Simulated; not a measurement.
## Field-gradient calculation of InPH4O6 (part 3 of 3)

The same run, continued: InPH4O6 (P2₁/c, 48 atoms in the cell); DFT, PBE, plane waves, PAW, spin-polarised; cutoff 420 eV, 5×3×3 k-mesh, Fermi–Dirac smearing of 0.02 eV, collinear spins. Some settings of this run were made unusual or wrong on purpose.

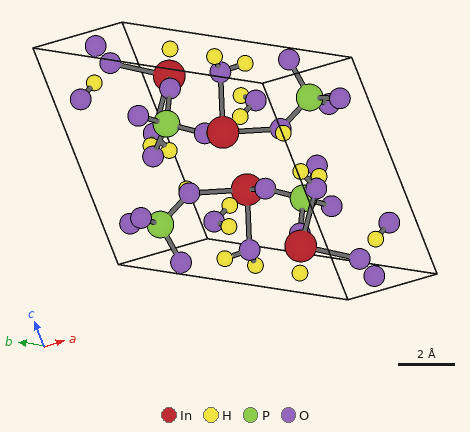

**Figure 1.** The structure (ball-and-stick view of the cell of the calculation, seen at an oblique angle).

Output, continued:
```
  k-point 2 ↑: bands = ["-17.4247", "-17.3496", "-17.2809", "-17.2512", "-16.3200", "-16.3039", "-16.2719", "-16.2544", "-16.1193", "-16.1002", "-16.0380", "-16.0166", "-14.9585", "-14.9302", "-14.8838", "-14.8614", "-14.8159", "-14.7989", "-14.7854", "-14.7734", "-14.7499", "-14.7403", "-14.7192", "-14.7002", "-9.6768", "-9.6464", "-9.5317", "-9.5272", "-9.5184", "-9.5119", "-9.5114", "-9.4928", "-9.4885", "-9.4877", "-9.4833", "-9.4792", "-9.4701", "-9.4605", "-9.4604", "-9.4551",
      "-9.4415", "-9.4392", "-9.4388", "-9.4360", "-5.5277", "-5.3574", "-4.8420", "-4.7500", "-4.3493", "-4.3415", "-4.3158", "-4.2796", "-4.1588", "-4.1373", "-3.9631", "-3.9445", "-3.5446", "-3.3500", "-3.2498", "-3.0915", "-2.5218", "-2.5096", "-2.3782", "-2.2217", "-2.1172", "-1.9933", "-1.9488", "-1.8485", "-1.7428", "-1.5642", "-1.2880", "-1.0433", "-0.7510", "-0.6684", "-0.6007", "-0.4419", "-0.0863", "0.0028", "0.0649", "0.1690",
      "0.2833", "0.4724", "0.5443", "0.5779", "0.6433", "0.6696", "0.7130", "0.7157", "0.8785", "0.9222", "0.9451", "1.0100", "1.1134", "1.1188", "1.1389", "1.2213", "1.2388", "1.2961", "1.4337", "1.5034", "1.5865", "1.6229", "1.7607", "1.8189", "1.9511", "1.9747", "2.1123", "2.2204", "2.2368", "2.2455", "2.2645", "2.3568", "2.4607", "2.4700", "2.5255", "2.5690", "6.9353", "7.5478", "8.0440", "8.2254",
      "10.1018", "10.4865", "10.5540", "10.8118", "10.9162", "11.3398", "11.4857", "11.5505", "11.6471", "11.6521", "11.8572", "11.8886", "11.9564", "12.1201", "12.4258", "12.4341", "12.4846", "12.5455", "12.6474", "12.8121", "12.8698", "13.0497", "13.0673", "13.3371", "13.4982", "13.5687", "13.9557", "13.9770", "14.0339", "14.0940", "14.1741", "14.2720", "14.4296", "14.5031", "14.6068", "14.6169", "14.7906", "14.9133", "14.9426", "15.0184",
      "15.1906", "15.2294", "15.3146", "15.4707", "15.6196", "15.6512", "15.7744", "15.8245", "16.0508", "16.1211", "16.2030", "16.2291"]
  k-point 15 ↓: bands = ["-17.2971", "-17.2657", "-17.2146", "-17.2104", "-16.3307", "-16.2901", "-16.2731", "-16.2575", "-16.2103", "-16.2001", "-16.1767", "-16.1540", "-14.9740", "-14.9516", "-14.9330", "-14.9148", "-14.8097", "-14.7912", "-14.7780", "-14.7551", "-14.7193", "-14.7112", "-14.6586", "-14.6541", "-9.7073", "-9.6760", "-9.6095", "-9.5927", "-9.5115", "-9.5101", "-9.5018", "-9.5011", "-9.4902", "-9.4896", "-9.4837", "-9.4829", "-9.4725", "-9.4680", "-9.4592", "-9.4571",
      "-9.4454", "-9.4436", "-9.4421", "-9.4394", "-5.2257", "-5.1475", "-4.9881", "-4.8816", "-4.1856", "-4.1689", "-4.1378", "-4.1175", "-3.9010", "-3.8849", "-3.7202", "-3.5904", "-3.4749", "-3.4206", "-3.2526", "-3.0484", "-2.4824", "-2.4414", "-2.2980", "-2.2476", "-2.1838", "-2.0986", "-2.0319", "-2.0115", "-1.5008", "-1.3755", "-1.3341", "-1.1903", "-0.9140", "-0.8614", "-0.8084", "-0.7108", "-0.3209", "-0.2723", "-0.1971", "-0.1585",
      "0.1101", "0.1285", "0.1815", "0.2776", "0.6359", "0.6610", "0.7275", "0.7908", "0.8221", "0.8596", "0.8832", "0.9948", "1.0240", "1.1108", "1.1713", "1.1985", "1.3381", "1.3649", "1.4742", "1.5230", "1.5839", "1.6029", "1.8496", "1.8795", "2.0876", "2.1097", "2.1493", "2.1692", "2.1931", "2.2473", "2.2934", "2.2986", "2.4292", "2.4322", "2.4586", "2.4776", "7.8815", "8.0620", "8.3657", "8.4138",
      "10.2818", "10.3768", "10.7624", "10.9531", "11.2052", "11.3242", "11.3589", "11.4106", "11.4664", "11.6010", "11.8488", "11.9479", "12.0351", "12.1557", "12.3126", "12.4398", "12.5898", "12.6220", "12.7047", "12.8346", "12.9422", "13.0017", "13.1572", "13.4143", "13.4865", "13.5438", "13.6385", "13.6896", "13.9140", "14.0374", "14.1157", "14.2796", "14.3654", "14.4793", "14.5601", "14.6221", "14.8234", "14.9172", "15.0193", "15.0789",
      "15.3193", "15.3832", "15.4525", "15.4647", "15.6333", "15.7261", "15.8004", "15.8858", "15.9827", "16.0320", "16.1294", "16.2807"]
--- Löwdin populations: 48 sites ---
  site symbol       q [e]    m [muB]
     0     In     11.7318     0.0000
     1     In     11.7318     0.0000
     2     In     11.7318     0.0000
     3     In     11.7318     0.0000
     4      H      0.6165     0.0000
     5      H      0.6165     0.0000
     6      H      0.6165     0.0000
     7      H      0.6165     0.0000
     8      H      0.6102     0.0000
     9      H      0.6102     0.0000
    10      H      0.6102     0.0000
    11      H      0.6102     0.0000
    12      H      0.6014     0.0000
    13      H      0.6014     0.0000
    14      H      0.6014     0.0000
    15      H      0.6014     0.0000
    16      H      0.6132     0.0000
    17      H      0.6132     0.0000
    18      H      0.6132     0.0000
    19      H      0.6132     0.0000
    20      P      2.8462     0.0000
    21      P      2.8462     0.0000
    22      P      2.8462     0.0000
    23      P      2.8462     0.0000
    24      O      6.7841    -0.0000
    25      O      6.7841    -0.0000
    26      O      6.7841    -0.0000
    27      O      6.7841    -0.0000
    28      O      6.7757    -0.0000
    29      O      6.7757    -0.0000
    30      O      6.7757    -0.0000
    31      O      6.7757    -0.0000
    32      O      6.7902    -0.0000
    33      O      6.7902    -0.0000
    34      O      6.7902    -0.0000
    35      O      6.7902    -0.0000
    36      O      6.7790    -0.0000
    37      O      6.7790    -0.0000
    38      O      6.7790    -0.0000
    39      O      6.7790    -0.0000
    40      O      6.6451    -0.0000
    41      O      6.6451    -0.0000
    42      O      6.6451    -0.0000
    43      O      6.6451    -0.0000
    44      O      6.6233    -0.0000
    45      O      6.6233    -0.0000
    46      O      6.6233    -0.0000
    47      O      6.6233    -0.0000
  spilling = 0.010056 (of n_electrons = 232.000000)
```

File populations.tsv:
```
# site	symbol	l	j	q_up	q_dn
# orbitals = lowdin
# n_electrons = 232.000000
# spilling = 0.010056
0	In	0_5S	-	0.333194	0.333194
0	In	1_5P	-	0.537151	0.537151
0	In	2_4D	-	4.995534	4.995534
1	In	0_5S	-	0.333194	0.333194
1	In	1_5P	-	0.537151	0.537151
1	In	2_4D	-	4.995534	4.995534
2	In	0_5S	-	0.333194	0.333194
2	In	1_5P	-	0.537151	0.537151
2	In	2_4D	-	4.995534	4.995534
3	In	0_5S	-	0.333194	0.333194
3	In	1_5P	-	0.537151	0.537151
3	In	2_4D	-	4.995534	4.995534
4	H	0_1S	-	0.308271	0.308271
5	H	0_1S	-	0.308271	0.308271
6	H	0_1S	-	0.308271	0.308271
7	H	0_1S	-	0.308271	0.308271
8	H	0_1S	-	0.305113	0.305113
9	H	0_1S	-	0.305113	0.305113
10	H	0_1S	-	0.305113	0.305113
11	H	0_1S	-	0.305113	0.305113
12	H	0_1S	-	0.300713	0.300713
13	H	0_1S	-	0.300713	0.300713
14	H	0_1S	-	0.300713	0.300713
15	H	0_1S	-	0.300713	0.300713
16	H	0_1S	-	0.306615	0.306615
17	H	0_1S	-	0.306615	0.306615
18	H	0_1S	-	0.306615	0.306615
19	H	0_1S	-	0.306615	0.306615
20	P	0_3S	-	0.398677	0.398677
20	P	1_3P	-	1.024415	1.024415
21	P	0_3S	-	0.398677	0.398677
21	P	1_3P	-	1.024415	1.024415
22	P	0_3S	-	0.398677	0.398677
22	P	1_3P	-	1.024415	1.024415
23	P	0_3S	-	0.398677	0.398677
23	P	1_3P	-	1.024415	1.024415
24	O	0_2S	-	0.842237	0.842237
24	O	1_2P	-	2.549795	2.549795
25	O	0_2S	-	0.842237	0.842237
25	O	1_2P	-	2.549795	2.549795
26	O	0_2S	-	0.842237	0.842237
26	O	1_2P	-	2.549795	2.549795
27	O	0_2S	-	0.842237	0.842237
27	O	1_2P	-	2.549795	2.549795
28	O	0_2S	-	0.843491	0.843491
28	O	1_2P	-	2.544358	2.544358
29	O	0_2S	-	0.843491	0.843491
29	O	1_2P	-	2.544358	2.544358
30	O	0_2S	-	0.843491	0.843491
30	O	1_2P	-	2.544358	2.544358
31	O	0_2S	-	0.843491	0.843491
31	O	1_2P	-	2.544358	2.544358
32	O	0_2S	-	0.846793	0.846793
32	O	1_2P	-	2.548313	2.548314
33	O	0_2S	-	0.846793	0.846793
33	O	1_2P	-	2.548313	2.548314
34	O	0_2S	-	0.846793	0.846793
34	O	1_2P	-	2.548313	2.548314
35	O	0_2S	-	0.846793	0.846793
35	O	1_2P	-	2.548313	2.548314
36	O	0_2S	-	0.847780	0.847780
36	O	1_2P	-	2.541727	2.541728
37	O	0_2S	-	0.847780	0.847780
37	O	1_2P	-	2.541727	2.541728
38	O	0_2S	-	0.847780	0.847780
38	O	1_2P	-	2.541727	2.541728
39	O	0_2S	-	0.847780	0.847780
39	O	1_2P	-	2.541727	2.541728
40	O	0_2S	-	0.801423	0.801423
40	O	1_2P	-	2.521118	2.521118
41	O	0_2S	-	0.801423	0.801423
41	O	1_2P	-	2.521118	2.521118
42	O	0_2S	-	0.801423	0.801423
42	O	1_2P	-	2.521118	2.521118
43	O	0_2S	-	0.801423	0.801423
43	O	1_2P	-	2.521118	2.521118
44	O	0_2S	-	0.801792	0.801792
44	O	1_2P	-	2.509876	2.509876
45	O	0_2S	-	0.801792	0.801792
45	O	1_2P	-	2.509876	2.509876
46	O	0_2S	-	0.801792	0.801792
46	O	1_2P	-	2.509876	2.509876
47	O	0_2S	-	0.801792	0.801792
47	O	1_2P	-	2.509876	2.509876
```

The run was set up as follows.

The input:
```yaml
crystal:
  lattice:
    - [5.4508, 0.0, 0.0]
    - [0.0, 10.2229, 0.0]
    - [-5.2182701682, 0.0, 8.8799560178]
  atoms:
    - { symbol: In, position: [0.8842538602, 0.6734485496, 0.2935547623] }
    - { symbol: In, position: [0.1157461398, 0.1734485496, 0.2064452377] }
    - { symbol: In, position: [0.1157461398, 0.3265514504, 0.7064452377] }
    - { symbol: In, position: [0.8842538602, 0.8265514504, 0.7935547623] }
    - { symbol: H, position: [0.0953234366, 0.461211823, 0.2522217726] }
    - { symbol: H, position: [0.9046765634, 0.961211823, 0.2477782274] }
    - { symbol: H, position: [0.9046765634, 0.538788177, 0.7477782274] }
    - { symbol: H, position: [0.0953234366, 0.038788177, 0.7522217726] }
    - { symbol: H, position: [0.3753242954, 0.5479252965, 0.3018721957] }
    - { symbol: H, position: [0.6246757046, 0.0479252965, 0.1981278043] }
    - { symbol: H, position: [0.6246757046, 0.4520747035, 0.6981278043] }
    - { symbol: H, position: [0.3753242954, 0.9520747035, 0.8018721957] }
    - { symbol: H, position: [0.6282797373, 0.6552893705, 0.976976234] }
    - { symbol: H, position: [0.3717202627, 0.1552893705, 0.523023766] }
    - { symbol: H, position: [0.3717202627, 0.3447106295, 0.023023766] }
    - { symbol: H, position: [0.6282797373, 0.8447106295, 0.476976234] }
    - { symbol: H, position: [0.4055369594, 0.681996419, 0.0306867107] }
    - { symbol: H, position: [0.5944630406, 0.181996419, 0.4693132893] }
    - { symbol: H, position: [0.5944630406, 0.318003581, 0.9693132893] }
    - { symbol: H, position: [0.4055369594, 0.818003581, 0.5306867107] }
    - { symbol: P, position: [0.2701237198, 0.8563275592, 0.1760543547] }
    - { symbol: P, position: [0.7298762802, 0.3563275592, 0.3239456453] }
    - { symbol: P, position: [0.7298762802, 0.1436724408, 0.8239456453] }
    - { symbol: P, position: [0.2701237198, 0.6436724408, 0.6760543547] }
    - { symbol: O, position: [0.0599232029, 0.8370763484, 0.2345065035] }
    - { symbol: O, position: [0.9400767971, 0.3370763484, 0.2654934965] }
    - { symbol: O, position: [0.9400767971, 0.1629236516, 0.7654934965] }
    - { symbol: O, position: [0.0599232029, 0.6629236516, 0.7345065035] }
    - { symbol: O, position: [0.1665112137, 0.7820436403, 0.0251417832] }
    - { symbol: O, position: [0.8334887863, 0.2820436403, 0.4748582168] }
    - { symbol: O, position: [0.8334887863, 0.2179563597, 0.9748582168] }
    - { symbol: O, position: [0.1665112137, 0.7179563597, 0.5251417832] }
    - { symbol: O, position: [0.5663260726, 0.800928083, 0.2944590807] }
    - { symbol: O, position: [0.4336739274, 0.300928083, 0.2055409193] }
    - { symbol: O, position: [0.4336739274, 0.199071917, 0.7055409193] }
    - { symbol: O, position: [0.5663260726, 0.699071917, 0.7944590807] }
    - { symbol: O, position: [0.2929156112, 1.0053563073, 0.1530720375] }
    - { symbol: O, position: [0.7070843888, 0.5053563073, 0.3469279625] }
    - { symbol: O, position: [0.7070843888, -0.0053563073, 0.8469279625] }
    - { symbol: O, position: [0.2929156112, 0.4946436927, 0.6530720375] }
    - { symbol: O, position: [0.1636958941, 0.552447732, 0.2517772173] }
    - { symbol: O, position: [0.8363041059, 0.052447732, 0.2482227827] }
    - { symbol: O, position: [0.8363041059, 0.447552268, 0.7482227827] }
    - { symbol: O, position: [0.1636958941, 0.947552268, 0.7517772173] }
    - { symbol: O, position: [0.5853097214, 0.6341303602, 0.0573931985] }
    - { symbol: O, position: [0.4146902786, 0.1341303602, 0.4426068015] }
    - { symbol: O, position: [0.4146902786, 0.3658696398, 0.9426068015] }
    - { symbol: O, position: [0.5853097214, 0.8658696398, 0.5573931985] }
kpoints:
  mp_grid: { grid: [5, 3, 3] }
scf:
  occupations: { method: fermi_dirac, width: 0.02 }
  max_iter: 80
hamiltonian:
  xc: pbe
  pseudopotentials: { kind: paw }
output:
  forces: true
  stress: true
  populations: true
  efg:
    quadrupole_moments_barn: { In: 0.772, H: 0.00285783, O: -0.02558 }
    contact_densities: true
magnetization:
  spin_polarized: true
  initial_magnetization: 15
```

Launch command:
```bash
dft run input.yaml --threads 4 --pin off --max-ram 8192MiB --backend cpu --events-out ev --progress --plain --runs-dir out
```

Outcome:

```tsv
quantity	value
outcome	converged
space group (tolerance 0.01 Å)	P2₁/c (14)
electrons treated	232
free energy	−39300.2183 eV
Fermi energy	4.642 eV
gap on the k-point mesh	4.08 eV
net moment of the cell	0.00 μB
integrated absolute moment	0.00 μB
pressure	2.30 GPa
field gradient V_zz (10²¹ V/m²)	In −2.70, In −2.70, In −2.70, In −2.70, H 2.67, H 2.67, H 2.67, H 2.67 (the first 8 of 48 sites)
largest force (length of the vector)	0.015 eV/Å
hardware	4 threads of Intel Xeon (Granite Rapids), 64 GiB of memory available, shared host
wall time	61 s (CPU time 3.6 min)
peak memory	3.2 GiB
```

Notes:

A setting was made wrong on purpose: an impossible spin (`magnetization`). It hardly changed the energy here: the run converged to that of the sound run within 1 meV per atom. The source structure is a doubtful database entry. The program warns: the field gradients leave out spin–orbit coupling; some starting moments were not kept.
